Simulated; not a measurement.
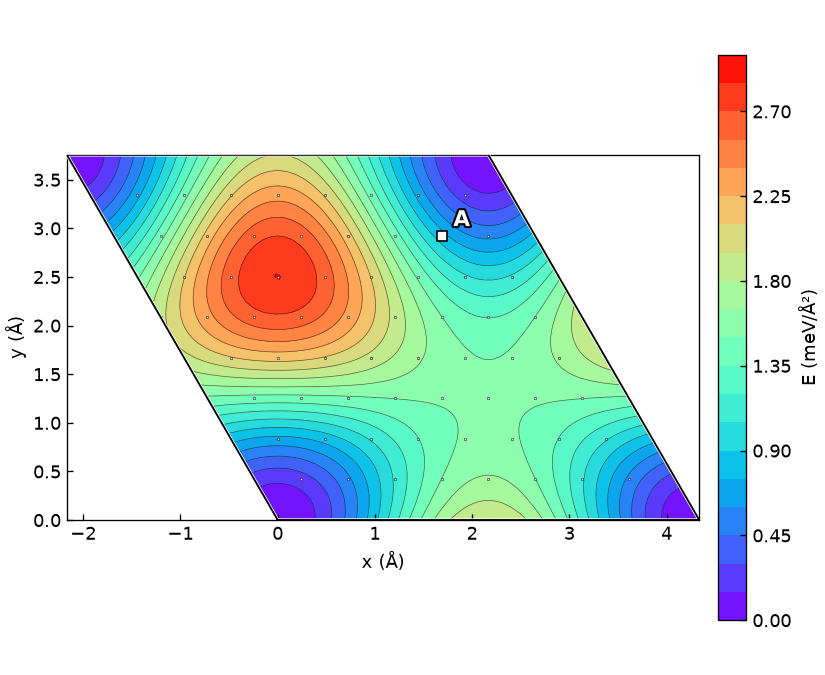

A bilayer of two InAs sheets of the honeycomb type (4 atoms in the cell). The upper layer of a bilayer is slid over the lower one; relaxed at each slide: nothing; the origin of the map has As4 above In1; the distance between the facing planes is held at 4.34 Å. Places are given modulo a cell vector. The map is drawn in real space over the plane of the slide. The grid has 9 × 9 points; 19 points were computed and 62 follow by symmetry. Energies are in meV/Å², from the lowest grid point. At a held distance the lowest stacking need not be the one that binds best once the distance relaxes. Method: DFT PBE+D3(BJ), scalar-relativistic, plane waves, PAW. Settings: cutoff 420 eV, k-mesh 6×6×1, gaussian smearing 0.05 eV, no spin polarisation.

Drawn: filled contours, dots at the grid points, the outline of one cell of the plane, the point A. Between grid points the surface is interpolated.

**Is A at rest? If not, where is it pushed?**

A, at (7/9, 7/9) of the cell vectors, is not a stationary point. The computed force is 0.023 eV/Å in the plane, pointing up and right in the picture (components 0.016 and 0.017 eV/Å, for the cell of 16.28 Å², or 1.4 meV/Å² for each Å).

PAW datasets: the set soft_1.

Timing: the run behind this (4 atoms in its input) took 4.5 min of wall time on one thread of Arm Neoverse V2. Command: `dft run input.yaml --threads 1 --pin off --max-ram 3072MiB --backend cpu --events-out ev --progress --plain --runs-dir out`. The host was shared, so the time is rough. The program was a development build.
